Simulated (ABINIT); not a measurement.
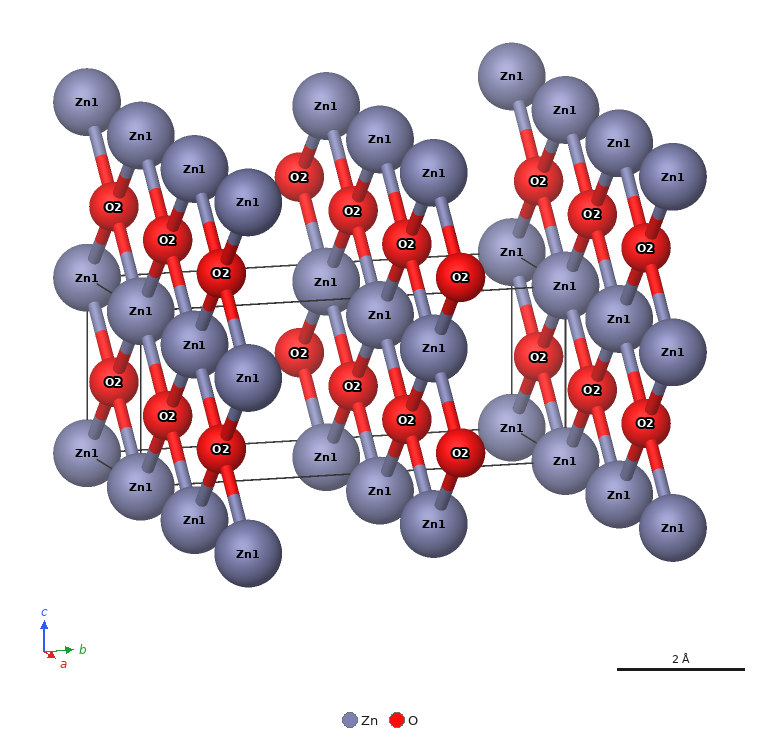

*The input geometry (ball-and-stick view of the cell 2 times as large as that of the calculation, set on its symmetry axes, repeated 3 × 1 × 2, seen slightly off an axis; atoms are numbered from 1 in the order of the input). An atom can appear more than once, as a periodic image.*

Near neighbours in the periodic cell (some may lie outside the picture): Zn has 4 O at 2.02 Å; O has 4 Zn at 2.02 Å.

**Single-point calculation, with input and output: ZnO**

System: ZnO (2 atoms in the cell).
Method: Kohn-Sham DFT of a periodic cell, RPBE, JTH PAW PBE v2.0, no spin polarisation (ABINIT 10.8.3).

The structure was built on a prototype by a generator; it need not be a known phase.

Input:
```
pp_dirpath "./"
pseudos "Zn.GGA_PBE-JTH.xml, O.GGA_PBE-JTH.xml"

acell 3*1.0
rprim
     2.7084121736    -6.6652152196     0.0000000000
     2.7084121736     6.6652152196     0.0000000000
     0.0000000000     0.0000000000     5.3639687075
ntypat 2
znucl 30 8
natom 2
typat 1 2
xred
     0.0000000000     0.0000000000     0.0000000000
     0.5000000000     0.5000000000     0.5000000000
chkprim 0
chksymtnons 0
tolsym 1.0e-6

ecut 23.0
pawecutdg 45.0
pawxcdev 0

kptopt 1
ngkpt 3 3 3
nshiftk 1
shiftk 0.0 0.0 0.0

ixc 15

nband 13
occopt 4
tsmear 0.00367493

nstep 100
tolvrs 1.0e-9

iomode 3
prtwf 0
prtden 0
prteig 0
prtebands 0
enunit 2
```

Launched with:
```bash
abinit run.abi > log 2>&1
```

What the program printed:
```
.Version 10.8.3 of ABINIT
 Symmetries : space group Cm m m (# 65); Bravais oC (1-face-center ortho.)
================================================================================
 Values of the parameters that define the memory need of the present run
     intxc =       0    ionmov =       0      iscf =      17    lmnmax =      18
     lnmax =       6     mgfft =      32  mpssoang =       3    mqgrid =    3001
     natom =       2  nloc_mem =       2    nspden =       1   nspinor =       1
    nsppol =       1      nsym =       8    n1xccc =       1    ntypat =       2
    occopt =       4   xclevel =       2
       mpw =        1031          nfft =       24576          nkpt =           8
 PAW method is used; the additional fine FFT grid is defined by:
   mgfftf=        45    nfftf =     72900
================================================================================
================================================================================

--------------------------------------------------------------------------------
------------- Echo of variables that govern the present computation ------------
--------------------------------------------------------------------------------
 -outvars: echo values of preprocessed input variables --------
            acell      1.0000000000E+00  1.0000000000E+00  1.0000000000E+00 Bohr
              amu      6.53900000E+01  1.59994000E+01
          chkprim           0
      chksymtnons           0
             ecut      2.30000000E+01 Hartree
           enunit           2
              ixc          15
         kptrlatt        3    0    0      0    3    0      0    0    3
          kptrlen      1.60919061E+01
            natom           2
            nband          13
            ngfft          32      32      24
          ngfftdg          45      45      36
             nkpt           8
            nstep         100
             nsym           8
           ntypat           2
           occopt           4
        pawecutdg      4.50000000E+01 Hartree
         pawxcdev           0
           prtden           0
        prtebands           0
           prteig           0
            prtwf           0
            rprim      2.7084121736E+00 -6.6652152196E+00  0.0000000000E+00
                       2.7084121736E+00  6.6652152196E+00  0.0000000000E+00
                       0.0000000000E+00  0.0000000000E+00  5.3639687075E+00
          spgroup          65
           tolsym      1.00000000E-06
           tolvrs      1.00000000E-09
           tsmear      3.67493000E-03 Hartree
            typat      1  2
           useylm           1
           xangst      0.0000000000E+00  0.0000000000E+00  0.0000000000E+00
                       1.4332299990E+00  7.8419236301E-17  1.4192449990E+00
            xcart      0.0000000000E+00  0.0000000000E+00  0.0000000000E+00
                       2.7084121736E+00  1.4819087961E-16  2.6819843537E+00
             xred      0.0000000000E+00  0.0000000000E+00  0.0000000000E+00
                       5.0000000000E-01  5.0000000000E-01  5.0000000000E-01
            znucl       30.00000    8.00000

================================================================================

 chkinp: Checking input parameters for consistency.

================================================================================
== DATASET  1 ==================================================================

--- !DatasetInfo
iteration_state: {dtset: 1, }
dimensions: {natom: 2, nkpt: 8, mband: 13, nsppol: 1, nspinor: 1, nspden: 1, mpw: 1031, }
cutoff_energies: {ecut:  23.0, pawecutdg:  45.0, }
electrons: {nelect:   1.80000000E+01, charge:   0.00000000E+00, occopt:   4.00000000E+00, tsmear:   3.67493000E-03, }
meta: {optdriver: 0, ionmov: 0, optcell: 0, iscf: 17, paral_kgb: 0, }
...

 Exchange-correlation functional for the present dataset will be:
  GGA: RPBE functional - ixc=15
  Hammer, L. B. Hansen, and J. K. Norskov, PRB 59, 7413 (1999)

 Real(R)+Recip(G) space primitive vectors, cartesian coordinates (Bohr,Bohr^-1):
 R(1)=  2.7084122 -6.6652152  0.0000000  G(1)=  0.1846100 -0.0750163  0.0000000
 R(2)=  2.7084122  6.6652152  0.0000000  G(2)=  0.1846100  0.0750163  0.0000000
 R(3)=  0.0000000  0.0000000  5.3639687  G(3)=  0.0000000  0.0000000  0.1864291
 Unit cell volume ucvol=  1.9366234E+02 bohr^3
 Angles (23,13,12)=  9.00000000E+01  9.00000000E+01  1.35771239E+02 degrees

 Coarse grid specifications (used for wave-functions):

 getcut: wavevector=  0.0000  0.0000  0.0000  ngfft=  32  32  24
         ecut(hartree)=     23.000   => boxcut(ratio)=   2.06204

 Fine grid specifications (used for densities):

 getcut: wavevector=  0.0000  0.0000  0.0000  ngfft=  45  45  36
         ecut(hartree)=     45.000   => boxcut(ratio)=   2.02550

--- Pseudopotential description ------------------------------------------------
- pspini: atom type   1  psp file is ./Zn.GGA_PBE-JTH.xml
 Pseudopotential format is: paw10
 basis_size (lnmax)=  6 (lmn_size= 18), orbitals=   0   0   1   1   2   2
 Spheres core radius: rc_sph= 2.30769763
 Shapefunction is SIN type: shapef(r)=[sin(pi*r/rshp)/(pi*r/rshp)]**2
 Radius for shape functions =  1.80965103
 Compensation charge density is not taken into account in XC energy/potential

- pspini: atom type   2  psp file is ./O.GGA_PBE-JTH.xml
 Pseudopotential format is: paw10
 basis_size (lnmax)=  4 (lmn_size=  8), orbitals=   0   0   1   1
 Spheres core radius: rc_sph= 1.41465230
 Shapefunction is SIN type: shapef(r)=[sin(pi*r/rshp)/(pi*r/rshp)]**2
 Radius for shape functions =  1.20231231
 Compensation charge density is not taken into account in XC energy/potential

   2.31077141E+02                                ecore*ucvol(ha*bohr**3)
--------------------------------------------------------------------------------

================================================================================

--- !BeginCycle
iteration_state: {dtset: 1, }
solver: {iscf: 17, nstep: 100, nline: 4, wfoptalg: 10, }
tolerances: {tolvrs: 1.00E-09, }
...

     iter   Etot(hartree)      deltaE(h)  residm     nres2
 ETOT  1  -79.945672673539    -7.995E+01 5.827E+00 8.476E+00
 ETOT  2  -80.400429003591    -4.548E-01 1.194E-01 8.180E+00
 ETOT  3  -80.385218716784     1.521E-02 3.319E-02 1.168E+00
 ETOT  4  -80.387774697582    -2.556E-03 4.797E-03 2.201E+00
 ETOT  5  -80.387332788553     4.419E-04 4.780E-03 9.821E-01
 ETOT  6  -80.386442376210     8.904E-04 1.468E-03 7.884E-03
 ETOT  7  -80.386786785730    -3.444E-04 2.844E-03 7.824E-02
 ETOT  8  -80.386783942407     2.843E-06 4.649E-04 6.189E-02
 ETOT  9  -80.386704850691     7.909E-05 1.474E-03 1.953E-03
 ETOT 10  -80.386748146726    -4.330E-05 3.077E-04 1.395E-02
 ETOT 11  -80.386734938006     1.321E-05 9.183E-04 1.206E-03
 ETOT 12  -80.386736014917    -1.077E-06 2.065E-04 5.395E-04
 ETOT 13  -80.386735551641     4.633E-07 6.532E-04 4.798E-06
 ETOT 14  -80.386735573768    -2.213E-08 1.495E-04 4.696E-06
 ETOT 15  -80.386735574161    -3.933E-10 4.892E-04 1.387E-06
 ETOT 16  -80.386735573400     7.611E-10 1.129E-04 3.705E-07
 ETOT 17  -80.386735573166     2.332E-10 3.691E-04 1.080E-08
 ETOT 18  -80.386735573373    -2.065E-10 8.495E-05 7.902E-09
 ETOT 19  -80.386735573420    -4.680E-11 2.773E-04 1.506E-09
 ETOT 20  -80.386735573430    -1.003E-11 6.347E-05 2.427E-09
 ETOT 21  -80.386735573429     1.251E-12 2.069E-04 8.675E-10

 At SCF step   21       nres2   =  8.68E-10 < tolvrs=  1.00E-09 =>converged.

 Cartesian components of stress tensor (hartree/bohr^3)
  sigma(1 1)= -1.32103207E-04  sigma(3 2)=  0.00000000E+00
  sigma(2 2)= -4.64689457E-05  sigma(3 1)=  0.00000000E+00
  sigma(3 3)= -1.15861741E-04  sigma(2 1)=  0.00000000E+00

--- !ResultsGS
iteration_state: {dtset: 1, }
comment   : Summary of ground state results
lattice_vectors:
- [  2.7084122,  -6.6652152,   0.0000000, ]
- [  2.7084122,   6.6652152,   0.0000000, ]
- [  0.0000000,   0.0000000,   5.3639687, ]
lattice_lengths: [   7.19448,    7.19448,    5.36397, ]
lattice_angles: [ 90.000,  90.000, 135.771, ] # degrees, (23, 13, 12)
lattice_volume:   1.9366234E+02
convergence: {deltae:  1.251E-12, res2:  8.675E-10, residm:  2.069E-04, diffor: null, }
etotal    :  -8.03867356E+01
entropy   :   0.00000000E+00
fermie    :   1.77091203E-01
cartesian_stress_tensor: # hartree/bohr^3
- [ -1.32103207E-04,   0.00000000E+00,   0.00000000E+00, ]
- [  0.00000000E+00,  -4.64689457E-05,   0.00000000E+00, ]
- [  0.00000000E+00,   0.00000000E+00,  -1.15861741E-04, ]
pressure_GPa:   2.8875E+00
xred      :
- [  0.0000E+00,   0.0000E+00,   0.0000E+00, Zn]
- [  5.0000E-01,   5.0000E-01,   5.0000E-01,  O]
cartesian_forces: # hartree/bohr
- [ -0.00000000E+00,  -0.00000000E+00,  -0.00000000E+00, ]
- [ -0.00000000E+00,  -0.00000000E+00,  -0.00000000E+00, ]
force_length_stats: {min:   0.00000000E+00, max:   0.00000000E+00, mean:   0.00000000E+00, }
...

 Integrated electronic density in atomic spheres:
 ------------------------------------------------
 Atom  Sphere_radius  Integrated_density
    1        2.30770         10.76612618
    2        1.41465          4.54970832

================================================================================

 ----iterations are completed or convergence reached----

 Mean square residual over all n,k,spin=   28.476E-07; max=  20.692E-05
 reduced coordinates (array xred) for    2 atoms
       0.000000000000      0.000000000000      0.000000000000
       0.500000000000      0.500000000000      0.500000000000
 rms dE/dt=  0.0000E+00; max dE/dt=  0.0000E+00; dE/dt below (all hartree)
    1       0.000000000000      0.000000000000      0.000000000000
    2       0.000000000000      0.000000000000      0.000000000000

 cartesian coordinates (angstrom) at end:
    1      0.00000000000000     0.00000000000000     0.00000000000000
    2      1.43322999902906     0.00000000000000     1.41924499904008

 cartesian forces (hartree/bohr) at end:
    1     -0.00000000000000    -0.00000000000000    -0.00000000000000
    2     -0.00000000000000    -0.00000000000000    -0.00000000000000
 frms,max,avg= 0.0000000E+00 0.0000000E+00   0.000E+00  0.000E+00  0.000E+00 h/b

 cartesian forces (eV/Angstrom) at end:
    1     -0.00000000000000    -0.00000000000000    -0.00000000000000
    2     -0.00000000000000    -0.00000000000000    -0.00000000000000
 frms,max,avg= 0.0000000E+00 0.0000000E+00   0.000E+00  0.000E+00  0.000E+00 e/A
 length scales=  1.000000000000  1.000000000000  1.000000000000 bohr
              =  0.529177210544  0.529177210544  0.529177210544 angstroms
 Fermi (or HOMO) energy (hartree) =   0.17709   Average Vxc (hartree)=  -0.32864
 Eigenvalues (hartree) for nkpt=   8  k points:
 kpt#   1, nband= 13, wtk=  0.03704, kpt=  0.0000  0.0000  0.0000 (reduced coord)
  -0.49134   -0.03378   -0.02871   -0.01824   -0.01662   -0.00755    0.09226    0.10151
   0.10286    0.19052    0.54940    0.56676    0.71374
      occupation numbers for kpt#   1
   2.00000    2.00000    2.00000    2.00000    2.00000    2.00000    2.00000    2.00000
   2.00000    0.00000    0.00000    0.00000    0.00000
 prteigrs : prtvol=0 or 1, do not print more k-points.

 Fermi (or HOMO) energy (eV) =   4.81890   Average Vxc (eV)=  -8.94280
 Eigenvalues (   eV  ) for nkpt=   8  k points:
 kpt#   1, nband= 13, wtk=  0.03704, kpt=  0.0000  0.0000  0.0000 (reduced coord)
 -13.37016   -0.91918   -0.78121   -0.49642   -0.45216   -0.20533    2.51049    2.76233
   2.79891    5.18440   14.94990   15.42232   19.42190
 prteigrs : prtvol=0 or 1, do not print more k-points.

--- !EnergyTerms
iteration_state     : {dtset: 1, }
comment             : Components of total free energy in Hartree
kinetic             :  1.41761717938191E+01
hartree             :  2.53812552575500E+01
xc                  : -4.66627761296043E+00
Ewald energy        : -4.77877322418597E+01
psp_core            :  1.19319608550067E+00
local_psp           : -8.62248099578271E+01
PAW spherical_terms :  1.75412594335727E+01
internal            : -8.03869372422048E+01
'-kT*entropy'       :  2.14198097336537E-04
total_energy        : -8.03867230441075E+01
total_energy_eV     : -2.18743416980191E+03
...

--- !EnergyTermsDC
iteration_state     : {dtset: 1, }
comment             : '"Double-counting" decomposition of free energy'
band_energy         : -7.02238643585912E-01
Ewald energy        : -4.77877322418597E+01
psp_core            :  1.19319608550067E+00
xc_dc               : -2.41474484433875E+01
PAW spherical_terms : -8.94272652819342E+00
internal            : -8.03869497715258E+01
'-kT*entropy'       :  2.14198097336537E-04
total_energy_dc     : -8.03867355734285E+01
total_energy_dc_eV  : -2.18743451074210E+03
...

--- !EnergyTermsWithPAWCore
iteration_state     : {dtset: 1, }
comment             : 'Components of total free energy, including PAW core contributions'
Total energy        : -1.87158213622125E+03
Total energy DC     : -1.87158214875057E+03
Total energy (eV)   : -5.09283443997947E+04
Total energy DC (eV): -5.09283447407348E+04
...

 Cartesian components of stress tensor (hartree/bohr^3)
  sigma(1 1)= -1.32103207E-04  sigma(3 2)=  0.00000000E+00
  sigma(2 2)= -4.64689457E-05  sigma(3 1)=  0.00000000E+00
  sigma(3 3)= -1.15861741E-04  sigma(2 1)=  0.00000000E+00

-Cartesian components of stress tensor (GPa)         [Pressure=  2.8875E+00 GPa]
- sigma(1 1)= -3.88661055E+00  sigma(3 2)=  0.00000000E+00
- sigma(2 2)= -1.36716358E+00  sigma(3 1)=  0.00000000E+00
- sigma(3 3)= -3.40877009E+00  sigma(2 1)=  0.00000000E+00

== END DATASET(S) ==============================================================
================================================================================

 -outvars: echo values of variables after computation  --------
            acell      1.0000000000E+00  1.0000000000E+00  1.0000000000E+00 Bohr
           etotal     -8.0386735573E+01
            fcart     -0.0000000000E+00 -0.0000000000E+00 -0.0000000000E+00
                      -0.0000000000E+00 -0.0000000000E+00 -0.0000000000E+00
            rprim      2.7084121736E+00 -6.6652152196E+00  0.0000000000E+00
                       2.7084121736E+00  6.6652152196E+00  0.0000000000E+00
                       0.0000000000E+00  0.0000000000E+00  5.3639687075E+00
           strten     -1.3210320740E-04 -4.6468945741E-05 -1.1586174057E-04
                       0.0000000000E+00  0.0000000000E+00  0.0000000000E+00
           xangst      0.0000000000E+00  0.0000000000E+00  0.0000000000E+00
                       1.4332299990E+00  7.8419236301E-17  1.4192449990E+00
             xred      0.0000000000E+00  0.0000000000E+00  0.0000000000E+00
                       5.0000000000E-01  5.0000000000E-01  5.0000000000E-01
 Calculation completed.
```

Summary:

| quantity | value |
| --- | --- |
| outcome | converged |
| space group (tolerance 0.01 Å) | Cmmm (65) |
| electrons treated | 18 |
| free energy | −2187.4345 eV |
| Fermi energy | 4.819 eV |
| gap on the k-point mesh | 0.43 eV |
| pressure | 2.89 GPa |
| largest force (length of the vector) | under 0.001 eV/Å |
| hardware | 1 thread of Arm Neoverse V1, 24 GiB of memory available, shared host |
| wall time | 10 s |
| peak memory | 0.08 GiB |

Remarks:

The mesh needn't hold the band edges, so the true gap of this method can differ. The k-point mesh may be coarse for a cell of this size, so the results may not be converged.
